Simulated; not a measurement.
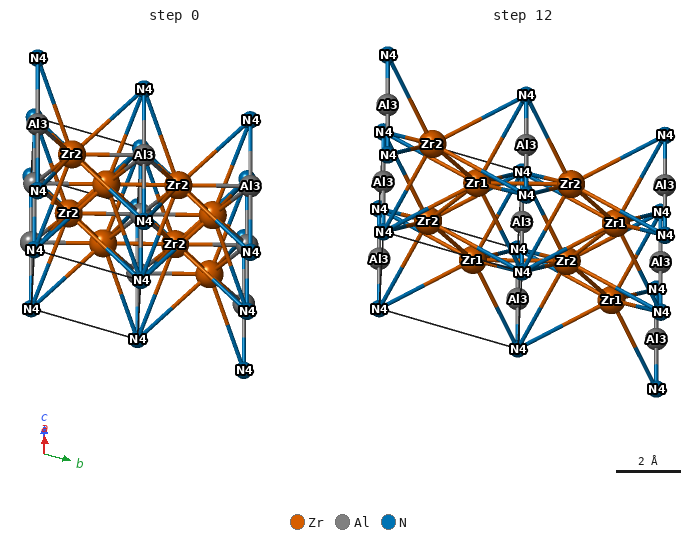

The structure of crystalline Zr$_{2}$AlN (a generated structure, set up in P6/mmm) (coarse preliminary run) before (left) and after (right) a relaxation, at one scale.

Style: ball-and-stick. Shown: the cell of the calculation, repeated 2 × 2 × 1 with one cell outlined, from a free direction.

Method: DFT PBE, scalar-relativistic, plane waves, PAW. Set-up: plane-wave cutoff 420 eV; k-point mesh 6 × 6 × 4; occupations gaussian; smearing width 0.1 eV; no spin polarisation; cell and atoms relaxed; force threshold 0.04 eV/Å; at most 70 steps.

What changed between the two?

Answer. No atom moves by more than 0.005 Å relative to the cell. The volume changes by +27.9 %, with a = b 3.908 → 5.092 Å (+30.3 %), c 4.708 → 3.547 Å (−24.7 %). Among the contacts that change: Zr1–Zr2 2.256 → 2.940 Å, Zr1–Al3 2.256 → 2.940 Å, Al3–N4 2.354 → 1.774 Å, Zr1–N4 3.261 → 3.433 Å. Near contacts open: Zr1–Al3 (2.26 → 2.94 Å), Zr2–Al3 (2.26 → 2.94 Å). The space group stays P6/mmm (No. 191). After 10 accepted moves (12 points after the start) the energy has fallen by 12.119 eV per cell of the calculation. All forces vanish by symmetry, so only the cell relaxes. Pressure: 75.50 GPa at the start and −0.08 GPa at the end. The SCF was repeated twice at an unchanged geometry on a basis and grid sized afresh for the cell, which shifted the energy by 0.339 eV per cell of the calculation at most. Cost: 9.9 s on 1 thread of AMD EPYC 9R45 96-Core Processor (Zen 5) (shared host), peak memory 0.41 GiB.
